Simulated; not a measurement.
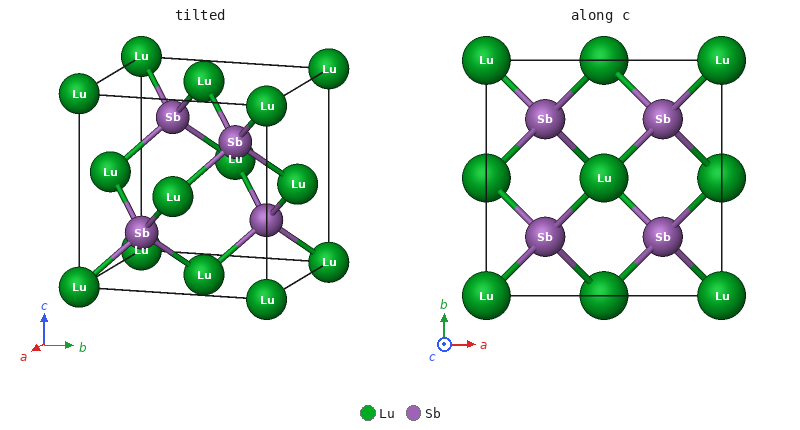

The crystal in a ball-and-stick representation, seen slightly off an axis and along the c axis. The lines enclose the conventional unit cell; boundary atoms appear with their images.

LuSb, zinc blende (sphalerite type), space group F-43m (No. 216), a = 6.804 Å, b = 6.804 Å, c = 6.804 Å, α = 90.00°, β = 90.00°, γ = 90.00°. The structure comes from a structure type filled with these elements by a generator (whether the compound takes this form wasn't checked). Earlier steps of the study, as a rule a relaxation of our own, may have changed the cell and positions, so they can lie some per cent off the listed ones. The program was used for an electronic-structure calculation on it.

This one geometry was computed with an electronic-structure code (DFT, plane waves, PAW) at six levels of theory: dielectric-dependent PBE0 (fraction 1/eps_inf of PBE), PBE, r2SCAN, HSE06, LC-wPBE and LDA. It was relaxed beforehand with r2SCAN.

Q: Which level gives the highest pressure at this volume, and what does that say about its equilibrium volume?

A: Highest: dielectric-dependent PBE0 (fraction 1/eps_inf of PBE) (0.7 GPa), PBE (0.7 GPa) and HSE06 (0.7 GPa), which points to the largest equilibrium volume. Lowest, with the smallest volume: LDA (-2.4 GPa). Levels within 0.5 GPa of each other can't be told apart.

Q: How does the band gap change with the level of theory?

A: LDA: a gap of 1.46 eV, direct; PBE: a gap of 1.55 eV, direct; r2SCAN: a gap of 1.85 eV, direct; HSE06: a gap of 2.21 eV, direct; dielectric-dependent PBE0 (fraction 1/eps_inf of PBE): a gap of 2.23 eV, direct; LC-wPBE: a gap of 6.49 eV, indirect.

Q: Collect the results in a table.

A:
| level | cutoff (eV) | k-mesh of the run's cell | gap (eV) | pressure (GPa) |
| --- | --- | --- | --- | --- |
| dielectric-dependent PBE0 (fraction 1/eps_inf of PBE) | 420 | 4×4×4 | 2.23 | 0.7 |
| PBE | 420 | 6×6×6 | 1.55 | 0.7 |
| r2SCAN | 500 | 6×6×6 | 1.85 | 0.0 |
| HSE06 | 420 | 4×4×4 | 2.21 | 0.7 |
| LC-wPBE | 420 | 4×4×4 | 6.49 | -0.1 |
| LDA | 420 | 6×6×6 | 1.46 | -2.4 |

Gaps are taken on the k-mesh or band path of each run.

Timing: 6 timed runs behind this (inputs of 2 atoms) took 3.5 to 70 s of wall time each (median 18 s), on 2 threads of Arm Neoverse V1. For example: LDA single point, 3.5 s; PBE band structure, 5.2 s; r2SCAN single point, 7.3 s; LC-wPBE single point, 29 s; HSE06 single point, 54 s. Launch command: `dft run input.yaml --threads 2 --pin off --max-ram 2211MiB --backend cpu --events-out ev --progress --plain --runs-dir out`. Each time covers all that its run computed. The hosts were shared, and the program was a development build.
